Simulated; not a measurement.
System: zincblende YSb, space group F-43m, 2 atoms in the primitive cell, relaxed with r2SCAN.

```
Y Sb
1.0
     0.00000    3.46826    3.46826
     3.46826    0.00000    3.46826
     3.46826    3.46826    0.00000
Y Sb
1 1
Direct
  0.00000 0.00000 0.00000
  0.25000 0.25000 0.25000
```

Computed with an electronic-structure code: PBE, built-in PAW set, no spin polarisation, no spin-orbit coupling, 6×6×6 k mesh, 420 eV cutoff, Fermi-Dirac smearing of 0.02 eV.

What does the calculation give for the electronic structure?

There is a gap; over the k points computed it is 1.46 eV (direct to within 0.02 eV). Within the window shown, the tallest peak of the filled states lies 0.4 eV under the valence-band top, at about 4.9 states per eV and cell.

Spin-orbit coupling is left out, which matters for Sb. LDA, GGA and most meta-GGA functionals understate gaps. The usual form of YSb is rocksalt.

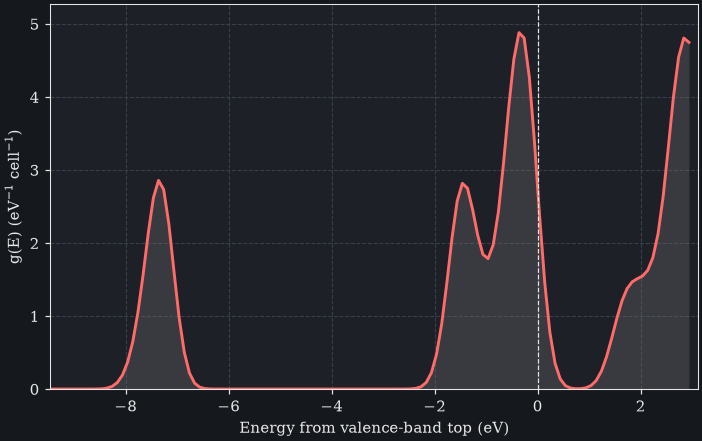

Density of states. Energies are counted from the top of the valence band. The DOS curve is built from the levels of the k mesh with Gaussians 0.55 eV wide, which also blur the band edges; ripples of that width can come from the mesh.

Cost: the PBE band structure behind this (2 atoms in its input) took 3.4 s of wall time on 2 threads of Arm Neoverse V1. Command: `dft run input.yaml --threads 2 --pin off --max-ram 2211MiB --backend cpu --events-out ev --progress --plain --runs-dir out`. The host was shared with other jobs. The program was a development build.
